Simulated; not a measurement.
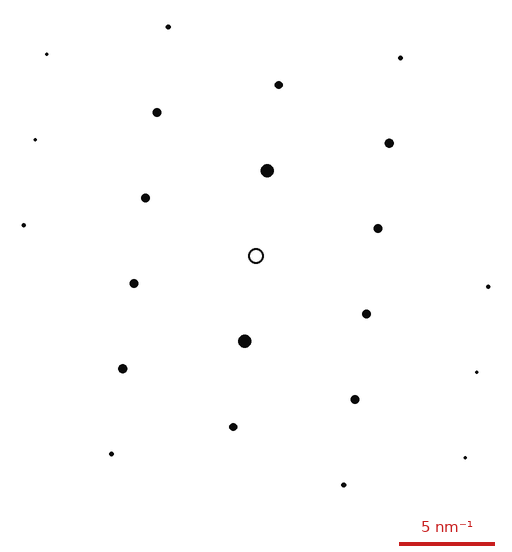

Simulated selected-area electron diffraction pattern (200 kV, kinematic approximation, thin crystal, B = 1 Å² for all atoms).

Q: What net do the spots form, and what spacings does it show?

A: The spots form a centred rectangular net whose two shortest vectors correspond to d = 2.20 Å and 1.52 Å, 69.8° apart.

Q: What is the point symmetry of the pattern, intensities included?

A: 2mm. A zero-layer kinematic pattern is always centrosymmetric (Friedel's law).

Q: Which crystal and zone produced it?

A: This cannot be fixed from one zone alone; the pattern is [201] of BN, space group P6_3mc (No. 186), a = 2.54 Å, c = 4.20 Å (hexagonal axes). The net vectors are 0 1 0 and 1 0 -2. Structure: the geometry relaxed with DFT PBEsol, scalar-relativistic, plane waves, PAW; the starting structure was generated, so it need not be a known form of this composition.

The PBEsol cell relaxation behind this (4 atoms in its input) took 16 s of wall time on one thread of Arm Neoverse V2, with a peak memory of 0.31 GiB. The host was shared, so the time is rough. The program was a development build.
